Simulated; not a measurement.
System: LiTaO$_{3}$, space group R3c (No. 161), 10 atoms in the primitive cell, relaxed with r2SCAN.

```cif
data_structure
_symmetry_space_group_name_H-M 'P 1'
_symmetry_Int_Tables_number 1
_cell_length_a 5.4731
_cell_length_b 5.4731
_cell_length_c 5.4731
_cell_angle_alpha 55.971
_cell_angle_beta 55.971
_cell_angle_gamma 55.971
_cell_volume 105.11
loop_
_atom_site_label
_atom_site_type_symbol
_atom_site_fract_x
_atom_site_fract_y
_atom_site_fract_z
_atom_site_occupancy
Li1 Li 0.77952 0.77952 0.77952 1
Li2 Li 0.27952 0.27952 0.27952 1
Ta1 Ta 0.49647 0.49647 0.49647 1
Ta2 Ta 0.99647 0.99647 0.99647 1
O1 O 0.61249 0.22167 0.86186 1
O2 O 0.86186 0.61249 0.22167 1
O3 O 0.11249 0.36186 0.72167 1
O4 O 0.22167 0.86186 0.61249 1
O5 O 0.72167 0.11249 0.36186 1
O6 O 0.36186 0.72167 0.11249 1
```

PBE, built-in PAW set, no spin polarisation, no spin-orbit coupling, 6×6×6 k mesh, 420 eV cutoff, Fermi-Dirac smearing of 0.02 eV.

Predict the main features of the density of states.

There is a gap; over the k points computed it is 3.92 eV. Within the window shown, the tallest peak of the filled states lies 0.5 eV under the valence-band top, at about 12 states per eV and cell.

Spin-orbit coupling is left out, which matters for Ta. LDA, GGA and most meta-GGA functionals understate gaps. The cell is at 5 GPa in this functional. The cell was built by a generator and needn't be a form met in nature.

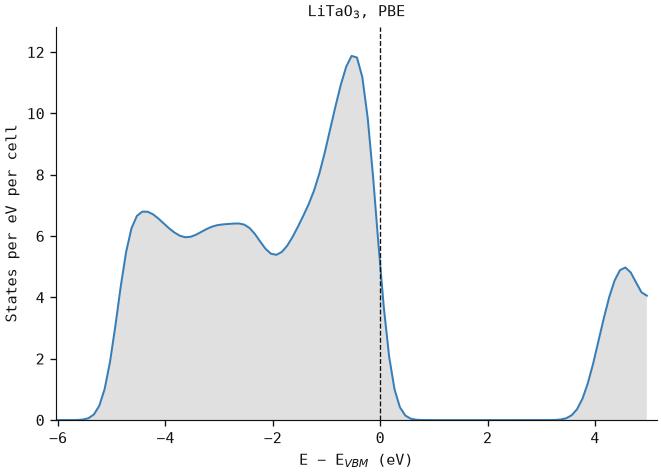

Density of states. Energies are counted from the top of the valence band. The DOS curve is built from the levels of the k mesh with Gaussians 0.55 eV wide, which also blur the band edges; ripples of that width can come from the mesh.

Cost: the PBE band structure behind this (10 atoms in its input) needed 10 s of wall time on 2 threads of AMD EPYC 7R13 (Zen 3). Command: `dft run input.yaml --threads 2 --pin off --max-ram 20275MiB --backend cpu --events-out ev --progress --plain --runs-dir out`. The host was shared, and the program was a development build.
